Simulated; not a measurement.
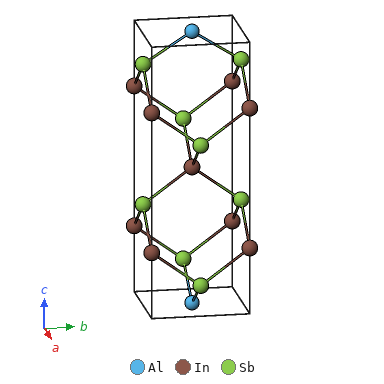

System: AlIn₃Sb₄, space group P-4m2 (No. 115) (cell built by us, not taken from a database). The picture shows the cell.

Input file:
```
crystal:
  lattice:
    - [4.6146988357, 0.0, 0.0]
    - [0.0, 4.6146988357, 0.0]
    - [0.0, 0.0, 13.0771138711]
  atoms:
    - { symbol: Al, position: [0.5, 0.5, 0.0] }
    - { symbol: In, position: [0.0, 0.0, 0.7577170226] }
    - { symbol: In, position: [0.0, 0.0, 0.2422829774] }
    - { symbol: In, position: [0.5, 0.5, 0.5] }
    - { symbol: Sb, position: [0.5, 0.0, 0.887611063] }
    - { symbol: Sb, position: [0.0, 0.5, 0.112388937] }
    - { symbol: Sb, position: [0.5, 0.0, 0.3710812618] }
    - { symbol: Sb, position: [0.0, 0.5, 0.6289187382] }
basis:
  ecutwfc: 420
kpoints:
  mp_grid: { grid: [8, 8, 4] }
hamiltonian:
  xc: pbe
scf:
  occupations: { method: fermi_dirac, width: 0.15 }
output:
  eigenvalues: true
phonons:
  method: dfpt
  eigenvectors: true
  qmesh: [2, 2, 1]
  temperatures: { t_max: 1000, t_step: 100 }
  qpath:
    path:
      - [[0.0, 0.0, 0.0], [0.0, 0.5, 0.0], [0.5, 0.5, 0.0], [0.0, 0.0, 0.0], [0.0, 0.0, 0.5], [0.0, 0.5, 0.5], [0.5, 0.5, 0.5], [0.0, 0.0, 0.5]]
      - [[0.0, 0.5, 0.0], [0.0, 0.5, 0.5]]
      - [[0.5, 0.5, 0.0], [0.5, 0.5, 0.5]]
    npoints: 8
```

Launched with:
```bash
dft run input.yaml --threads 4 --pin off --max-ram 8192MiB --backend cpu --events-out ev --progress --plain --runs-dir out
```

Method: harmonic phonon frequencies at the irreducible points of a q mesh with atoms at rest in the given cell, q in fractions of the reciprocal cell vectors, no long-range term at q = 0, imaginary frequencies are negative, the first points where there are many; plane waves with PAW datasets. Level: PBE, no spin polarisation.

```csv
setting,value
wave cutoff,420 eV
k mesh,8×8×4
occupations,Fermi–Dirac
smearing width,0.15 eV
pressure,0 GPa
phonon method,linear response
q mesh,2×2×1
```

Describe the result: the phonon frequencies at several wave vectors (in fractions of the reciprocal vectors of the given cell).

No frequency is imaginary, so the structure is stable to these displacements at the wave vectors computed. The highest mode among the wave vectors computed lies at 291.4 cm⁻¹, at (0 0 0).

| at | frequency (cm⁻¹) |
| --- | --- |
| (0 0 0) | 0.0 |
| (0 0 0) | 0.0 |
| (0 0 0) | 0.0 |
| (0 0 0) | 36.5 |
| (0 0 0) | 36.5 |
| (0 0 0) | 37.9 |
| (0 0 0) | 37.9 |
| (0 0 0) | 52.1 |
| (0 0 0) | 52.1 |
| (0 0 0) | 78.9 |
| (0 0 0) | 86.6 |
| (0 0 0) | 135.5 |
| (0 0 0) | 153.1 |
| (0 0 0) | 160.2 |
| (0 0 0) | 160.2 |
| (0 0 0) | 161.7 |
| (0 0 0) | 161.7 |
| (0 0 0) | 165.7 |
| (0 0 0) | 165.7 |
| (0 0 0) | 170.3 |
| (0 0 0) | 172.7 |
| (0 0 0) | 268.4 |
| (0 0 0) | 268.4 |
| (0 0 0) | 291.4 |
| (0 −0.5 0) | 32.7 |
| (0 −0.5 0) | 33.2 |
| (0 −0.5 0) | 34.7 |
| (0 −0.5 0) | 36.1 |
| (0 −0.5 0) | 40.3 |
| (0 −0.5 0) | 52.8 |
| (0 −0.5 0) | 57.2 |
| (0 −0.5 0) | 62.3 |
| (0 −0.5 0) | 101.3 |
| (0 −0.5 0) | 102.2 |
| (0 −0.5 0) | 127.8 |
| (0 −0.5 0) | 128.3 |
| (0 −0.5 0) | 148.5 |
| (0 −0.5 0) | 148.9 |
| (0 −0.5 0) | 152.0 |
| (0 −0.5 0) | 161.4 |
| (0 −0.5 0) | 163.2 |
| (0 −0.5 0) | 163.9 |
| (0 −0.5 0) | 164.5 |
| (0 −0.5 0) | 169.5 |
| (0 −0.5 0) | 171.5 |
| (0 −0.5 0) | 267.9 |
| (0 −0.5 0) | 272.2 |
| (0 −0.5 0) | 272.4 |
| (−0.5 −0.5 0) | 38.3 |
| (−0.5 −0.5 0) | 40.6 |
| (−0.5 −0.5 0) | 41.9 |
| (−0.5 −0.5 0) | 41.9 |
| (−0.5 −0.5 0) | 50.9 |
| (−0.5 −0.5 0) | 63.6 |
| (−0.5 −0.5 0) | 63.6 |
| (−0.5 −0.5 0) | 78.7 |
| (−0.5 −0.5 0) | 122.9 |
| (−0.5 −0.5 0) | 123.8 |
| (−0.5 −0.5 0) | 133.0 |
| (−0.5 −0.5 0) | 133.0 |
(the first 60 of 72 rows)

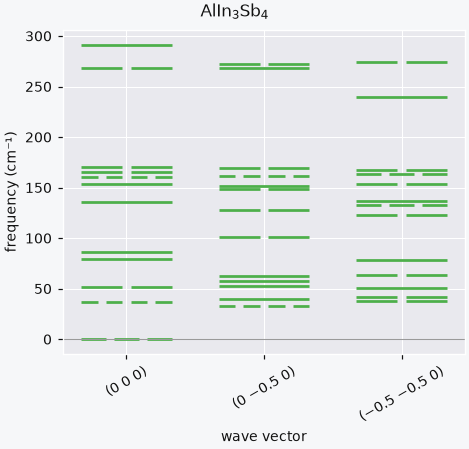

Imaginary frequencies are drawn as negative.

Note: levels loosely converged; metal sensitive to the k mesh; vibrations at or below zero.

Time and hardware: a run of the PBE phonon calculation behind this needed 66 min on 4 threads of Arm Neoverse N1, with a peak memory of 4 GiB. The host was shared, so the time is rough. The program was a development build.
